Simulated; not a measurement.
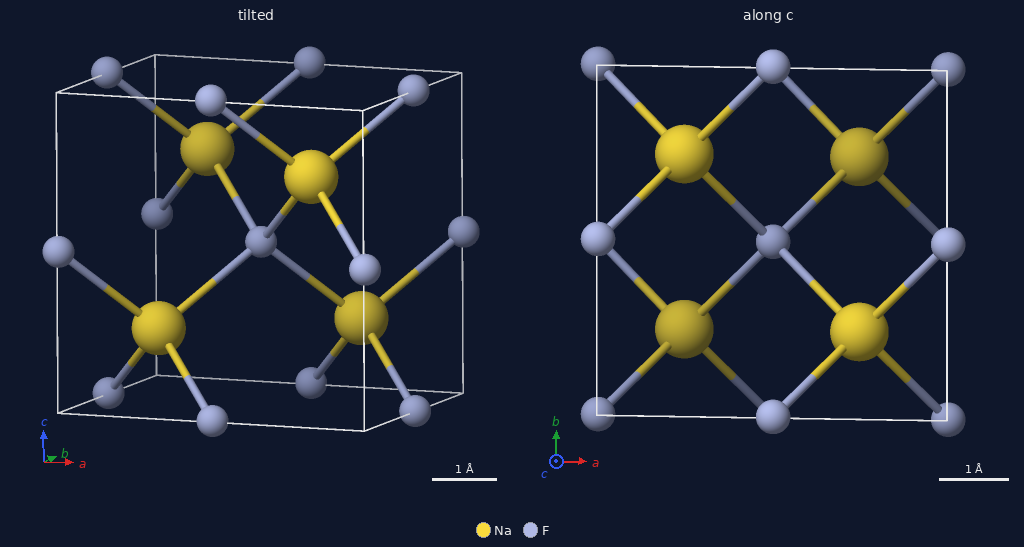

Ball-and-stick representation of a periodic structure, projected slightly off an axis and along the c axis. The edges of the drawn cell (a repeat of the simulation cell) are marked.

NaF, a = 5.084 Å, b = 5.084 Å, c = 5.084 Å, α = 90.91°, β = 90.91°, γ = 90.91°. Strictly the space group is R3m (No. 160, within 0.01 Å). It is a distorted form of a face-centred cubic structure, space group F-43m (No. 216) within 0.25 Å: zinc blende (sphalerite type). The cell started as a structure type filled with these elements by a generator (whether the compound takes this form wasn't checked). The cell was then strained or its atoms displaced on purpose. It went into a calculation with the program.

This one geometry was computed with an electronic-structure code (DFT, plane waves, PAW) at three levels of theory: r2SCAN, PBE and HSE06. It was relaxed with r2SCAN and then strained.

Question: Which level gives the highest pressure at this volume, and what does that say about its equilibrium volume?

Answer: Highest: PBE (1.5 GPa), which points to the largest equilibrium volume. Lowest, with the smallest volume: r2SCAN (-0.5 GPa). Levels within 0.5 GPa of each other can't be told apart.

Question: How does the band gap change with the level of theory?

Answer: PBE: a gap of 5.55 eV, direct; r2SCAN: a gap of 6.18 eV, direct; HSE06: a gap of 7.59 eV, direct.

Question: Collect the results in a table.

Answer:
| level | cutoff (eV) | k-mesh of the run's cell | gap (eV) | pressure (GPa) |
| --- | --- | --- | --- | --- |
| r2SCAN | 500 | 8×8×8 | 6.18 | -0.5 |
| PBE | 420 | 8×8×8 | 5.55 | 1.5 |
| HSE06 | 420 | 6×6×6 | 7.59 | 0.3 |

Gaps are taken on the k-mesh, the band path or extra points of each run.

Wall time of the runs with 2 atoms in the input: PBE single point, 0.85 s; r2SCAN single point, 1.7 s; HSE06 single point, 12 s. They ran on 4 threads (processor not recorded). Launch command: `dft run input.yaml --threads 4 --pin off --max-ram 3686MiB --backend cpu --events-out ev --progress --plain --runs-dir out`. Each time covers all that its run computed. The program was a development build.
